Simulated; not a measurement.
Consider PdF2.

```
CELL_PARAMETERS angstrom
5.15354 0.00000 0.00000
0.00000 5.15354 0.00000
0.00000 0.00000 3.38768
ATOMIC_POSITIONS crystal
Pd 0.00000 0.00000 0.00000
Pd 0.50000 0.50000 0.50000
F 0.30400 0.30400 0.00000
F 0.69600 0.69600 0.00000
F 0.80400 0.19600 0.50000
F 0.19600 0.80400 0.50000
```

Space group P4₂/mnm; built by placing these elements on a known structure type; Hubbard U of 3.25 eV on Pd d only; site moments Pd: +1.4 μB and −1.4 μB in one cell of 6 atoms, with smaller moments on F (±0.07 μB) (antiferromagnetic in this solution, which needn't be the ground state, with nearest magnetic neighbours parallel and the sign changing further off); the program warned that a starting moment wasn't kept; spin-polarised.

Computed with an electronic-structure code, DFT, PAW plane waves, PBE+U.

What will maps of the electron localisation function show?

Answer. Pd–F (2.22 Å): the ELF peaks at about 0.80 in the valence shell of F, 0.6 Å from its nucleus, and drops to about 0.10 between the two atoms; no shared electron pair shows on this line.

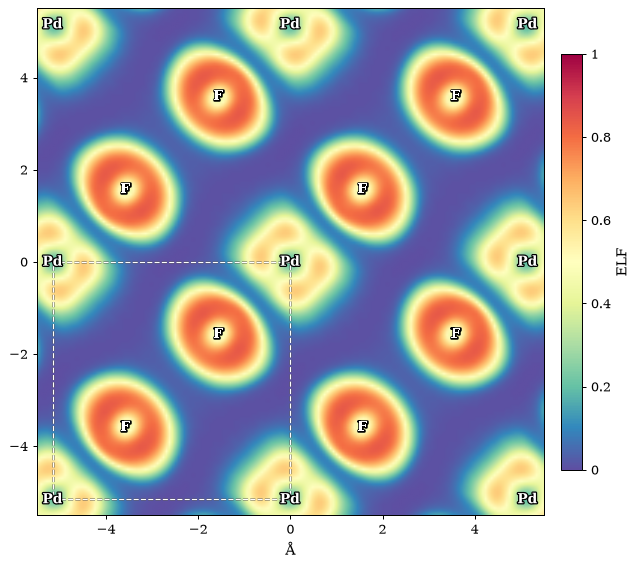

Computed electron localisation function on the (001) plane of the conventional cell. 

In a PAW calculation such maps are meaningful between the atoms, not at the nuclei.

Run time: the run behind this (6 atoms in its input) took 2.2 min (wall time) on one thread (processor not recorded). The program was a development build.
